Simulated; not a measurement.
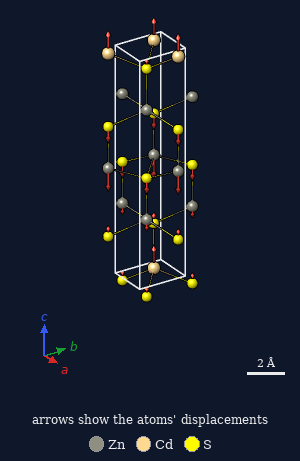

One vibrational mode of crystalline Zn3CdS4 (a generated structure) at the zone centre. The red arrows are the displacements of the atoms (eigenvector over the root of the mass), of arbitrary overall length and sign. The picture is a ball-and-stick view of the cell of the calculation, seen slightly off an axis.

The calculation used an electronic-structure code, DFT PBE, scalar-relativistic, plane waves, PAW. (plane-wave cutoff 420 eV; k-point mesh 12 × 12 × 2; occupations fixed; no spin polarisation)

Frequencies are those without the non-analytic (LO–TO) term.

Question: Describe the mode and give its frequency.

Answer: This is the A₁ mode at 119 cm⁻¹, optical level 4 of 14, counted from below, infrared- and Raman-active by symmetry. All motion is along c; the kinetic energy is shared as Cd 49 %, Zn 35 %, S 16 %. Its infrared intensity is 0.014 (D/Å)²/amu.

Timing: the PBE phonon run behind this took 16 min (wall time) on 4 threads of AMD EPYC 7R43 (Zen 3), with a peak memory of 3.2 GiB. The host was shared with other jobs. The program was a development build.
